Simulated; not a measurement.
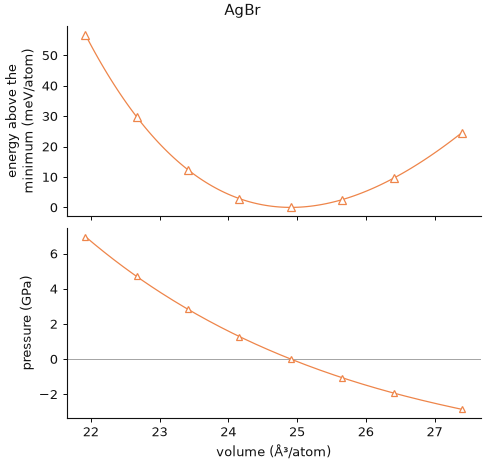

Calculation: third-order Birch-Murnaghan fit to density functional energies at scaled volumes of the given relaxed cell, shape and atoms relaxed at each volume (as far as symmetry leaves them free); energies count from the fitted minimum; plane waves with PAW datasets, Γ-centred k mesh. Level: PBE, no spin polarisation.

wave cutoff 420 eV; k mesh 10×10×10; occupations Gaussian; smearing width 0.02 eV.

Cell as given: a = 4.130 Å, b = 4.130 Å, c = 4.130 Å, α = 119.98°, β = 119.98°, γ = 90.03°; 2 atoms.

Caption: Energy above the minimum and pressure against volume for AgBr, space group Fm-3m (No. 225) (cell built by us, not taken from a database).

A third-order Birch–Murnaghan fit gives V0 = 24.91 Å³/atom, B0 = 38.7 GPa and B′ = 5.4. The energy above the minimum is 56.8 meV/atom at volume 21.921 Å³/atom and 24.6 meV/atom at 27.401 Å³/atom; the lowest computed point is at volume 24.910 Å³/atom (0.0 meV/atom). The pressure falls from 6.97 GPa at volume 21.921 Å³/atom to −2.86 GPa at 27.401 Å³/atom, and changes sign near 24.91 Å³/atom.

Wall time of the runs with 2 atoms in the input, where recorded: PBE fixed-volume relaxation (7 runs), 7.7 to 9.5 s each; PBE cell relaxation, 20 s. They ran on one thread of Arm Neoverse V2. This isn't a like-for-like benchmark. The hosts were shared with other jobs. The program was a development build.
